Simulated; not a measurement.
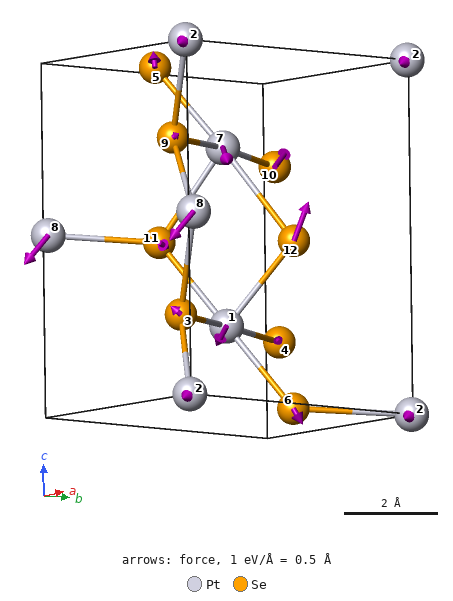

Starting geometry of a crystal of PtSe2 (built on the MgF2-58 type type) with the computed forces as purple arrows. A ball-and-stick model of the cell of the calculation, seen from a free direction.

Case: shaken.

Level of theory: DFT, PBEsol, plane waves, PAW. Settings: plane-wave cutoff 420 eV; k-point mesh 4 × 4 × 2; occupations fermi dirac; smearing width 0.05 eV; no spin polarisation; cell and atoms relaxed; force threshold 0.01 eV/Å; at most 120 steps.

Is this structure relaxed? If not, where do the atoms go?

Answer. It isn't relaxed: the largest force vector, on Pt7, is 1.88 eV/Å. The final displacements follow the starting forces only in part (cosine between the two patterns 0.52). The atom that moves furthest relative to the cell is Se12 (0.35 Å along [2 −1 2]). By element the largest moves are Se 0.35 Å, Pt 0.18 Å. The volume changes by −5.2 %, with a 5.446 → 5.459 Å (+0.2 %), b 5.948 → 5.778 Å (−2.9 %), c 7.751 → 7.735 Å (−0.2 %), α 90.3° → 90.0°, β 91.2° → 102.7°, γ 90.8° → 90.0°. Some distances before and after: Se11–Se12 3.034 → 2.587 Å, Se5–Se6 2.926 → 2.587 Å, Se3–Se4 2.904 → 2.586 Å, Se5–Pt7 2.432 → 2.742 Å. Among the angles between lasting bonds that change: Se3–Se4–Pt8 108.4° → 127.4°, Pt7–Se10–Pt8 131.4° → 112.9°, Pt1–Se12–Pt8 130.0° → 112.8°. The space group (tolerance 0.01 Å) goes from P1 (No. 1) to P2_1/c (No. 14). Over 18 accepted moves (21 points after the start) the energy falls by 86.5 meV per atom. The largest force component goes from 1.7 to 0.0024 eV/Å. The pressure goes from −1.14 to 0.01 GPa. The line search rejected the trial steps at points 5, 17 of the run, counted from 0. At 1 point the geometry stayed and the basis and grid were re-selected for the new cell (energy shift of 0.1 meV per atom at most each time).

Limits of the set-up: the k-point mesh is coarse for a cell with partly filled bands.

The PBEsol relaxation behind this (12 atoms in its input) took 54 s of wall time on one NVIDIA H100 GPU, with 2 threads of AMD EPYC 7R13 (Zen 3). The host was shared, and the program was a development build.
